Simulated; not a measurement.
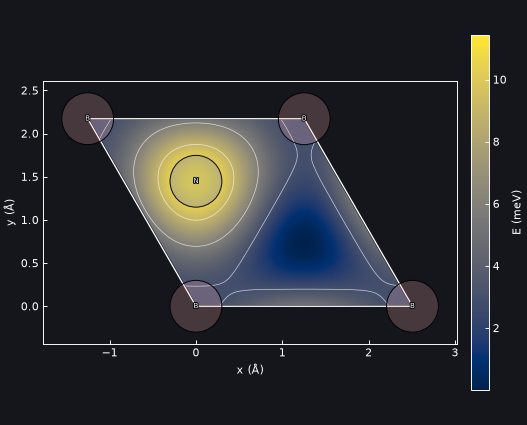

CO on a two-dimensional sheet of BN of the honeycomb type (8 atoms of substrate and one adsorbate in a 2 × 2 cell). 
- CO (O end down) is moved over the surface cell at a fixed height above a rigid substrate; the origin of the map has the adsorbate above B1; the height is held at 3.20 Å.
- Places are given modulo a cell vector. The map is drawn in real space over the plane of the surface.
- The scan uses a 6 × 6 grid; 10 points were computed and 26 follow by symmetry.
- Places are given in fractions of the 1 × 1 surface cell.
- All energies are given in meV relative to the lowest grid point.
- At a fixed height the lowest place need not be the adsorption site.
- Computed with DFT PBE+D3(BJ), scalar-relativistic, plane waves, PAW. Settings: cutoff 420 eV, k-mesh 6×6×1, gaussian smearing 0.05 eV, no spin polarisation.

Drawn: a smooth colour map with a few white contour lines, labelled circles for the atoms of the top layer, the outline of one cell of the plane. Between grid points the surface is interpolated.

The lowest grid point is at a sixfold hollow (B–B–B–N–N–N), (4/6, 2/6) of the cell vectors. The highest grid point, the top site over a surface N atom, (2/6, 4/6) of the cell vectors, lies 11.4 meV above the lowest.

The scan is repeated with another setting: the height is held at 2.90 Å; all else is set up alike.

Question: How does the landscape change?

Answer: The lowest place stays at a sixfold hollow (B–B–B–N–N–N), (4/6, 2/6) of the cell vectors. The span from the lowest to the highest grid point grows from 11.4 to 34.4 meV.

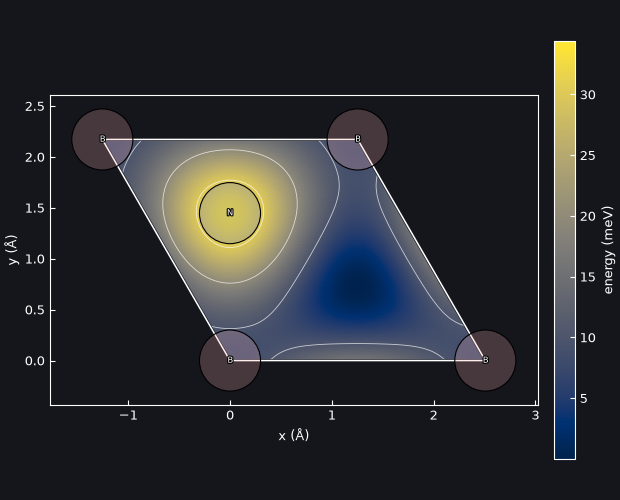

The map after the change, on a colour scale of its own. In the figure: a smooth colour map with a few white contour lines, labelled circles for the atoms of the top layer, the outline of one cell of the plane. Between grid points the surface is interpolated.

PAW datasets: the set soft_1.

Cost: of two timed runs behind this (inputs of 10 atoms), the shorter needed 3.8 min of wall time and the longer 4.1 min, on one thread of Arm Neoverse V1. Launch command: `dft run input.yaml --threads 1 --pin off --max-ram 3072MiB --backend cpu --events-out ev --progress --plain --runs-dir out`. The hosts were shared, and the program was a development build.
